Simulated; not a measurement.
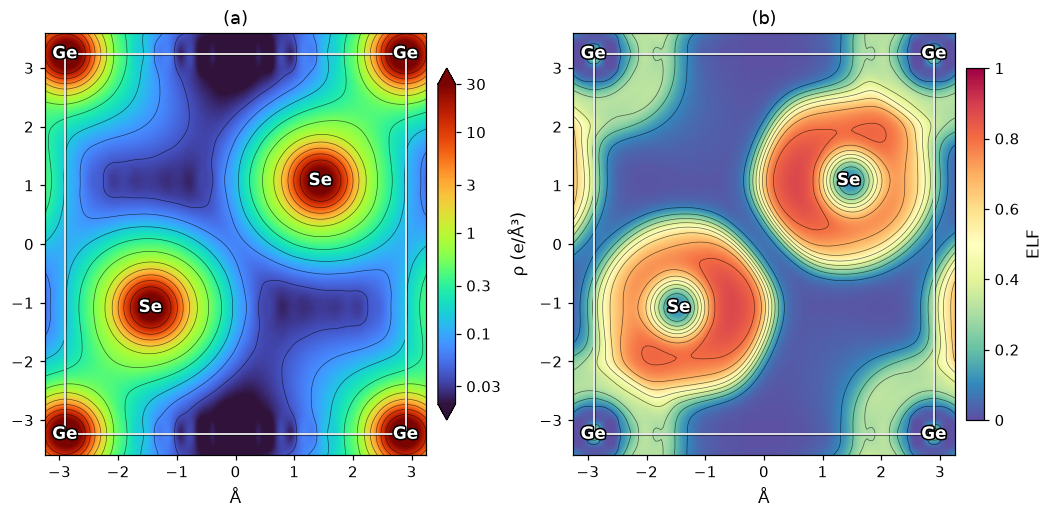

Figure 1: GeSe$_{2}$. (a) valence charge density (pseudo); (b) ELF on the (110) plane of the conventional cell.

Space group P-3m1; started from the 1T (CdI2) bulk prototype, which need not be the ambient phase; changed on purpose from its base cell (epitaxial xy strain +4.0%); computed pressure about −2 GPa in this cell.

Theory: DFT, r2SCAN, plane waves, PAW.

The density is the valence pseudo-density of a PAW calculation; it isn't the true density close to the nuclei.

```
CELL_PARAMETERS angstrom
3.74225 0.00000 0.00000
-1.87113 3.24088 0.00000
0.00000 0.00000 5.80332
ATOMIC_POSITIONS crystal
Ge 0.00000 0.00000 0.00000
Se 0.33333 0.66667 0.25054
Se 0.66667 0.33333 0.74946
```

**Describe what can be read from this map.**

- The section cuts through Ge and Se sites.
- Ge–Se (2.60 Å): ρ at the midpoint is about 0.44 e/Å³; the ELF is about 0.75 at the midpoint.
- Between the atoms the lowest density in this plane is 0.004 e/Å³.
- The ELF also peaks beside Se, away from the bonds: lone-pair regions.

Run time: the r2SCAN single point behind this (3 atoms in its input) needed 14 s of wall time on 4 threads of Intel Xeon at 2.5 GHz (Skylake/Cascade Lake), with a peak memory of 0.65 GiB. The host was shared, and the program was a development build.
